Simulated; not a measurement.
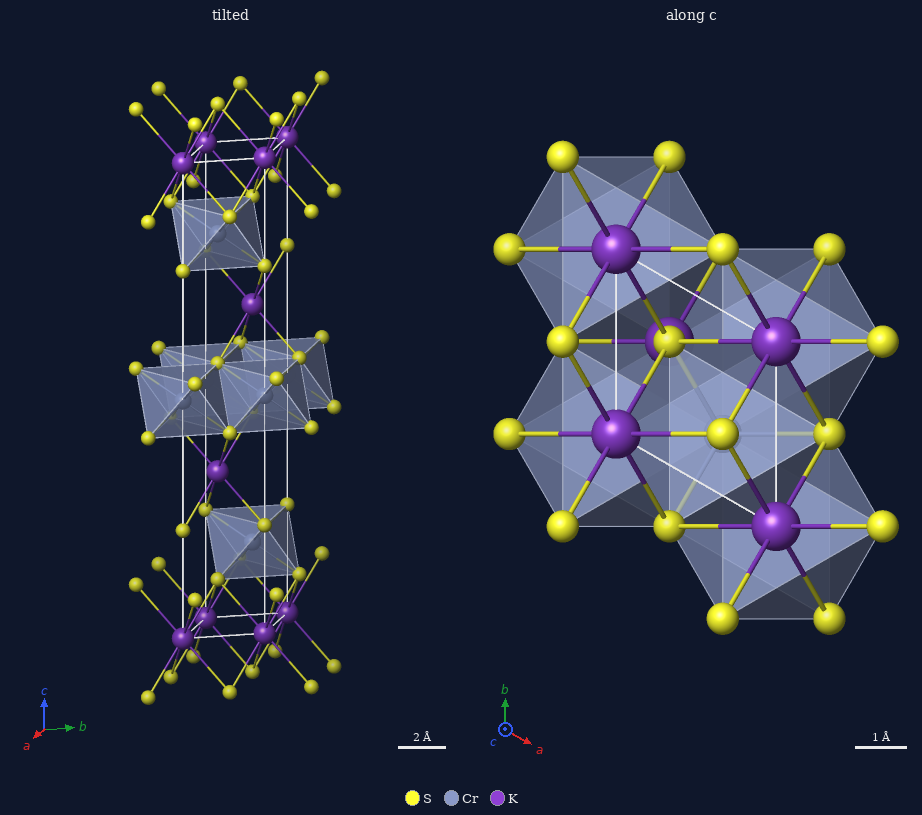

Polyhedral representation of a periodic structure, projected slightly off an axis and along the c axis. The box is the conventional unit cell; atoms on or close to its faces, edges and corners are drawn wherever they repeat. A few atoms beyond the faces are included. Cell: a = 3.63 Å, b = 3.63 Å, c = 21.20 Å, α = 90.00°, β = 90.00°, γ = 120.00°.

Where the cell comes from: a generated cell, made by putting these elements into a known structure type (the compound may or may not exist in this form). No relaxation was applied. An electronic-structure calculation with the program was run on it.

### Describe the crystal.

The structure is one of KCrS2. It is rhombohedral (trigonal R), space group R-3m (No. 166). The cell comprises 3 formula units: 3 K, 3 Cr, 6 S. The polyhedra are CrS6 octahedra; they share edges. Each S atom is coordinated by three K and three Cr in a distorted octahedral arrangement (about 3.1 Å to K, 2.5 Å to Cr). Each Cr has six S in a distorted octahedral arrangement at about 2.5 Å. Around each K lie six S at about 3.1 Å. With all bonds counted the structure is a three-dimensional framework. Leaving out the bonds to K, what remains is CrS2 layers parallel to (001).

Level of theory: DFT, PAW plane waves, PBE+U. Settings were wavefunction cutoff 420 eV, k-points about 0.34 Å⁻¹ apart, Methfessel-Paxton smearing of 0.014 eV, U_eff = 1.32 eV on Cr d, around-mean-field double counting, collinear spins.

### Which atoms carry magnetic moments in this run, and how do they order?

The state reached is antiferromagnetic. Sizes: Cr 2.6 μB; net moment 0.0 μB in the run's cell of 8 atoms.

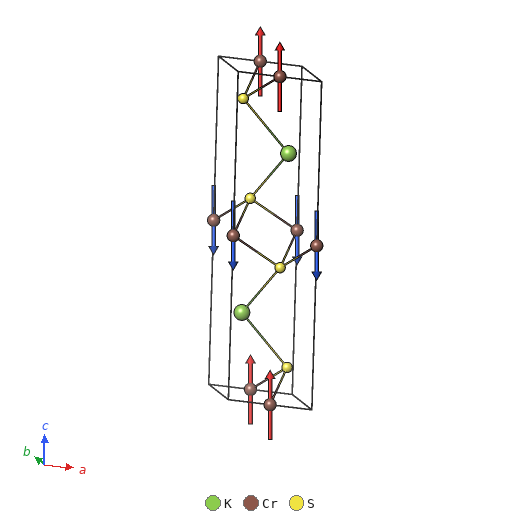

Site moments above 0.25 μB as arrows, small induced ones on non-metal atoms left out (red along the largest or up, blue against, purple across). The run's cell of 8 atoms is drawn in a reduced setting, so axes and origin can differ from the first picture.

### What is the band gap, if any?

A semiconductor at this level, with a gap of 1.59 eV on the k-mesh.

### What net charge does each kind of atom have (Bader)?

K +0.76 e; Cr +1.33 e; S -1.05 e.

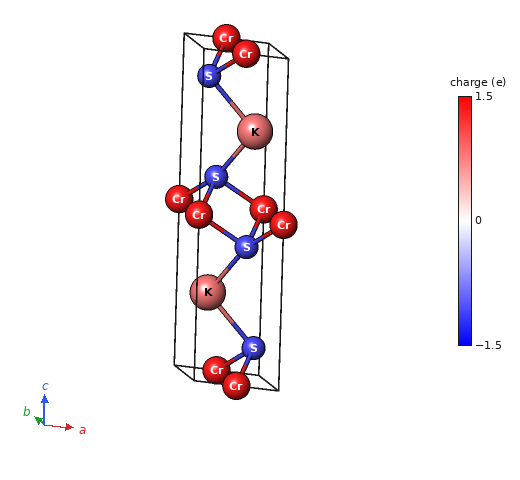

The atoms coloured by those charges. The run's cell of 8 atoms is drawn in a reduced setting, so axes and origin can differ from the first picture.

### Has the structure come to rest?

No. The largest force is 0.34 eV/Å, on S. The pressure is 0.6 GPa, so the cell would expand.

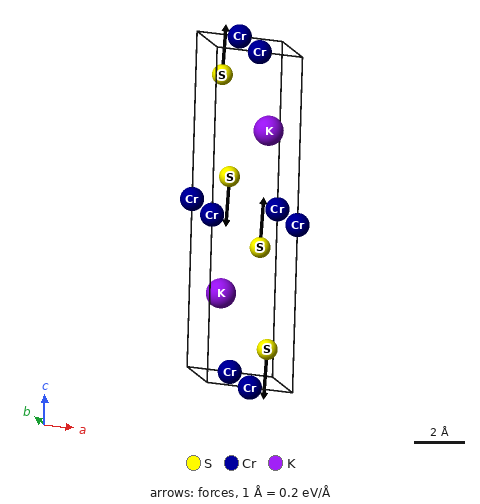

The forces as arrows. The run's cell of 8 atoms is drawn in a reduced setting, so axes and origin can differ from the first picture.

Timing: the run behind this (8 atoms in its input) took 4.1 min of wall time on one thread (processor not recorded). The program was a development build.
